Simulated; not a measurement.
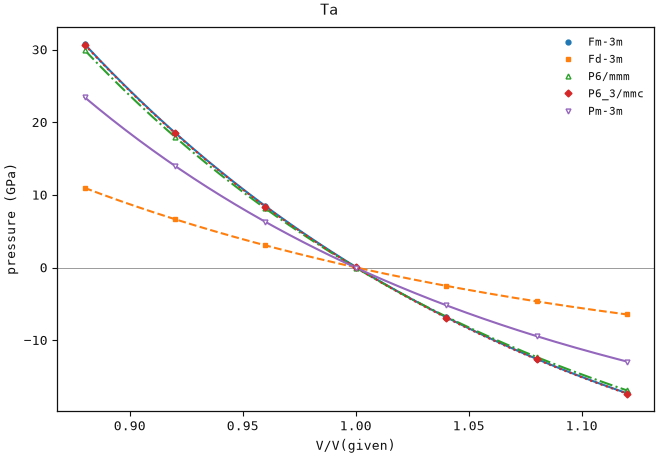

The plot gives the computed pressure against V/V(given), with one curve for each structure, for Ta.

How it was computed, with an electronic-structure code: plane-wave DFT, scalar-relativistic PAW made under PBE with cores redone for the functional, no dispersion; the given relaxed cell is scaled uniformly, energy at zero smearing counts from the unscaled cell, pressure at the given Fermi-Dirac smearing is positive in compression. Level: PBE, no spin polarisation.

| setting | value |
| --- | --- |
| wave cutoff | 420 eV |
| smearing width | 0.1 eV |

Settings that differ: Fm-3m: k mesh 14×14×14; Fd-3m: k mesh 10×10×10; P6/mmm: k mesh 9×9×13; P6_3/mmc: k mesh 14×14×4; Pm-3m: k mesh 13×13×13; V(given) differs: Fm-3m 18.83 Å³/atom, Fd-3m 28.46 Å³/atom, P6/mmm 18.65 Å³/atom, P6_3/mmc 18.80 Å³/atom, Pm-3m 20.62 Å³/atom.

The numbers behind the figure:

Fm-3m:
```tsv
V/V(given)	pressure (GPa)
0.88	30.75
0.92	18.56
0.96	8.46
1.00	0.09
1.04	-6.83
1.08	-12.57
1.12	-17.30
```

Fd-3m:
```tsv
V/V(given)	pressure (GPa)
0.88	10.96
0.92	6.65
0.96	3.05
1.00	0.02
1.04	-2.52
1.08	-4.66
1.12	-6.46
```

P6/mmm:
```tsv
V/V(given)	pressure (GPa)
0.88	29.94
0.92	17.98
0.96	8.13
1.00	-0.01
1.04	-6.75
1.08	-12.31
1.12	-16.91
```

P6_3/mmc:
```tsv
V/V(given)	pressure (GPa)
0.88	30.68
0.92	18.49
0.96	8.39
1.00	0.02
1.04	-6.90
1.08	-12.63
1.12	-17.35
```

Pm-3m:
```tsv
V/V(given)	pressure (GPa)
0.88	23.44
0.92	13.99
0.96	6.29
1.00	-0.01
1.04	-5.19
1.08	-9.44
1.12	-12.94
```

Timing: 35 timed runs behind this (PBE equation of state) needed 1.2 to 17 s of wall time each (median 3.9 s), on one thread of Intel Xeon Platinum 8259CL (Skylake/Cascade Lake). Launch command: `dft run input.yaml --threads 1 --pin off --max-ram 3584MiB --backend cpu --events-out ev --progress --plain --runs-dir out`. The hosts were shared, and the program was a development build.
